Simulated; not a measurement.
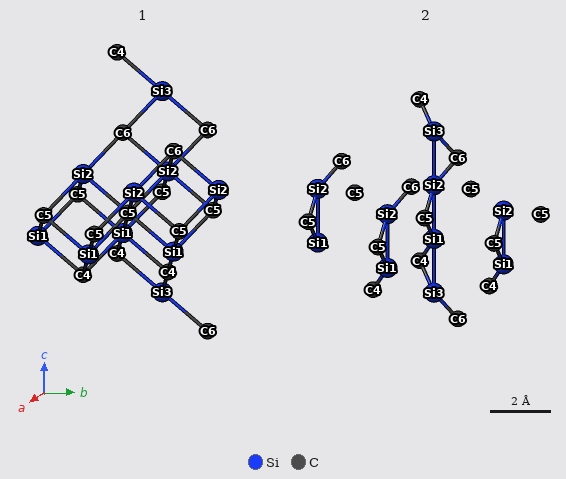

Two geometries of solid SiC (built on the random type) (coarse preliminary run), drawn at one scale. One is the start of a relaxation, the other its converged end. Style: ball-and-stick. Shown: the atoms within 4.2 Å of the atom that moves most (axes of the cell of the calculation), slightly off an axis.

Level of theory: DFT PBE, scalar-relativistic, plane waves, PAW. Set-up: plane-wave cutoff 420 eV; k-point mesh 6 × 6 × 4; occupations gaussian; smearing width 0.1 eV; no spin polarisation; cell and atoms relaxed; force threshold 0.04 eV/Å; at most 70 steps.

Question: Which one is relaxed?

Answer: Structure 1 is the relaxed one. Case: random cell with space group P3_121 (No. 152). The energy falls by 61.348 eV per cell of the calculation in 18 accepted moves (20 points after the start). Largest force component: 57 eV/Å at the start, 0.0022 eV/Å at the end. The pressure goes from 280.12 to 0.01 GPa. The SCF was repeated twice at an unchanged geometry on a basis and grid sized afresh for the cell, which shifted the energy by 69.1 meV per cell of the calculation at most. The largest moves relative to the cell, 1.32 Å, are those of C4, C5 and C6. C5 goes along +a. By element the largest moves are C 1.32 Å, Si 0.96 Å. The volume changes by −33.6 %, with a = b 3.934 → 2.870 Å (−27.0 %), c 5.631 → 7.027 Å (+24.8 %). Among the contacts that change: Si1–C4 3.720 → 2.029 Å, Si1–Si2 4.359 → 2.869 Å, Si1–C4 (another image) 3.265 → 2.030 Å, Si1–Si1 3.934 → 2.870 Å. New bonds form: Si1–C4 (3.27 → 2.03 Å), Si1–C4 (3.72 → 2.03 Å), Si1–C5 (3.27 → 2.03 Å), Si1–C5 (3.72 → 2.03 Å). Bonds break: Si1–Si2 (1.88 → 2.87 Å), Si1–Si3 (1.88 → 2.87 Å), Si2–Si3 (1.88 → 2.87 Å). Bond angles that change, for instance: C5–Si2–C6 142.0° → 180.0°, Si2–C6–Si3 98.6° → 90.0°. The space group (tolerance 0.01 Å) goes from P3_121 (No. 152) to Fm-3m (No. 225).

Time and hardware: the PBE cell relaxation behind this (6 atoms in its input) took 78 s of wall time on one thread of Arm Neoverse V1, with a peak memory of 0.34 GiB. Launch command: `dft run input.yaml --threads 1 --pin off --max-ram 2560MiB --backend cpu --events-out ev --progress --plain --runs-dir out`. The host was shared, so the time is rough. The program was a development build.
